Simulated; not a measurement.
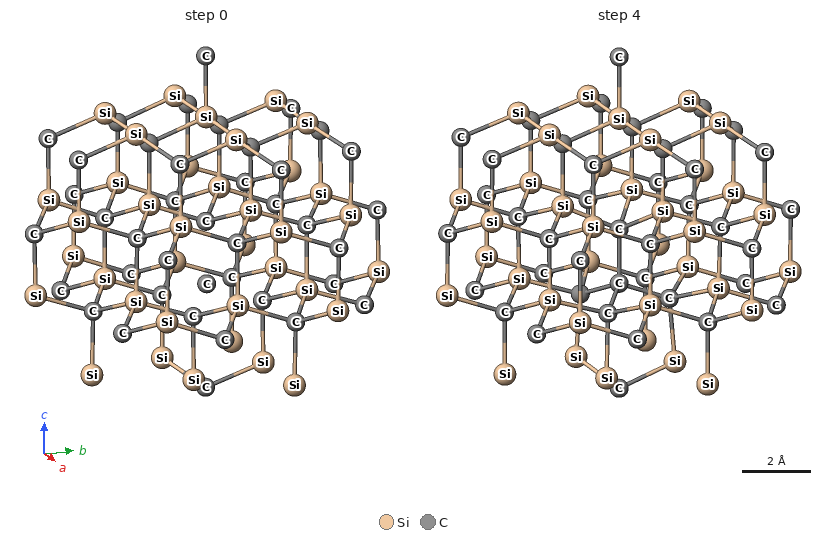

The structure of a defect cell of composition Si₄₇C₄₉ (cell charge +1) before (left) and after (right) a relaxation, at one scale.

A ball-and-stick model of the atoms within 5.8 Å of the atom that moves most (axes of the cell of the calculation (origin shifted)), seen slightly off an axis.

Method: DFT, PBEsol, PAW, plane waves. Set-up: plane-wave cutoff 420 eV; k-point mesh 1 × 1 × 1; mesh shifted by (0.25, 0.25, 0.25); collinear spin; atoms relaxed in a fixed cell; force threshold 0.03 eV/Å; at most 80 steps.

### What changed between the two?

After 4 geometry steps the energy has fallen by 2.824 eV per cell of the calculation. Largest force component: 2.8 eV/Å at the start, 0.028 eV/Å at the end. The atom that moves furthest is a C atom (0.25 Å roughly along [−1 0 −3]). Largest moves by element: C 0.25 Å, Si 0.08 Å. The cell stays as it was. Some distances before and after: C–C 1.910 → 1.652 Å, C–C 1.881 → 1.660 Å, C–C 1.852 → 1.656 Å, C–Si 1.833 → 1.935 Å. Bond angles that change, for instance: Si–C–Si 113.0° → 103.9°, Si–C–Si 111.2° → 103.9°, C–Si–C 108.0° → 115.0°. The run took 4.1 s on 1 × NVIDIA GB200 with 8 threads of Arm Neoverse-V2, peak memory 1.9 GiB.

Limits of the set-up: the cell is charged, on a uniform background, and energies carry no finite-size correction.
